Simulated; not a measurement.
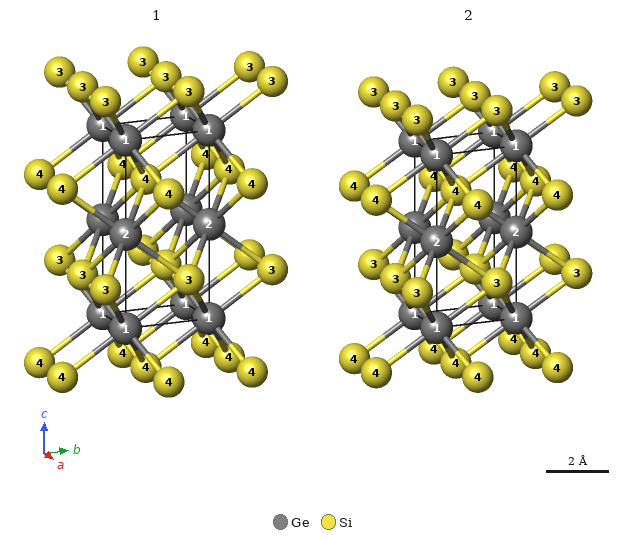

Two geometries of crystalline SiGe (built on the NiAs type), drawn at one scale. One is the start of a relaxation, the other its converged end. Style: ball-and-stick. Shown: the cell of the calculation, slightly off an axis.

Computed with an electronic-structure code, DFT, PBEsol, plane waves, PAW. Settings: plane-wave cutoff 420 eV; k-point mesh 9 × 9 × 4; occupations fermi dirac; smearing width 0.03 eV; no spin polarisation; cell and atoms relaxed; force threshold 0.01 eV/Å; at most 120 steps.

Question: Which of the two is the end point?

Answer: Structure 1 is the relaxed one. The energy falls by 209 meV per atom in 5 accepted moves (7 points after the start). All forces vanish by symmetry, so only the cell relaxes. The pressure goes from 25.00 to 0.00 GPa. At 2 points the geometry stayed and the basis and grid were re-selected for the new cell (energy shift of 1.8 meV per atom at most each time). The atoms keep their places relative to the cell (all moves are under 0.005 Å). Cell: a = b 3.470 → 3.636 Å (+4.8 %), c 5.656 → 6.170 Å (+9.1 %). Volume +19.8 %. Near-neighbour distances that change, for instance: Ge1–Si3 2.452 → 2.605 Å. Among the angles between lasting bonds that change: Ge1–Si3–Ge2 70.4° → 72.6°. The space group stays P6_3/mmc (No. 194).

Timing: the PBEsol relaxation behind this (4 atoms in its input) took 15 s (wall time) on 2 threads of Intel Xeon at 2.7 GHz, with a peak memory of 0.41 GiB. Launch command: `dft run input.yaml --threads 2 --pin off --max-ram 2211MiB --backend cpu --events-out ev --progress --plain --runs-dir out`. The host was shared, and the program was a development build.
